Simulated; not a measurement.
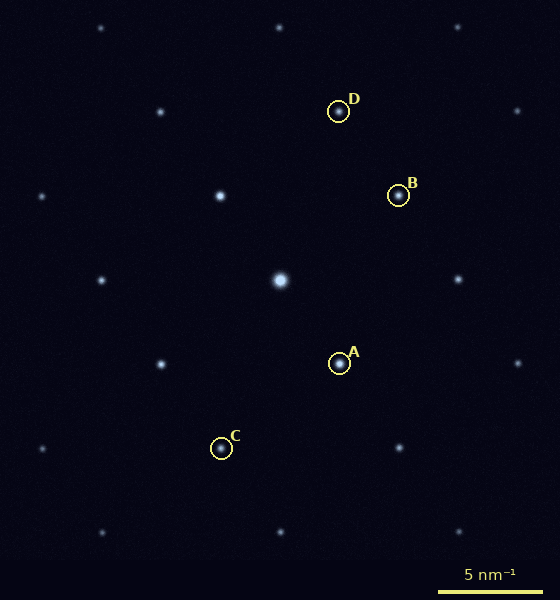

Simulated selected-area electron diffraction pattern (200 kV, kinematic approximation, thin crystal, B = 0.5 Å² for all atoms). The zone axis points towards the electron source and the pattern is seen from the source side.

Crystal: Ni, space group Im-3m (No. 229), a = 2.848 Å. Structure: coordinates from a relaxation with DFT, BLYP, plane waves (420 eV) with PAW, scalar-relativistic; the starting structure was generated, so it need not be a known form of this composition.

Spot A is indexed -1 1 0 and spot B 0 0 2.

Q: Give hkl for C, D.

A: C = A − B = -1 1 -2 (d = 1.163 Å). D = −A + B = 1 -1 2 (d = 1.163 Å).

Q: Which zone axis is this?

A: The cross product of A and B is parallel to [110]; every spot obeys hu + kv + lw = 0.

Q: What are the spacings of A and B and the angle between them?

A: d(A) = 2.014 Å, d(B) = 1.424 Å, and the angle is 90.0°.

Timing: the BLYP relaxation behind this took 7.2 s on 2 threads (processor not recorded). The program was a development build.
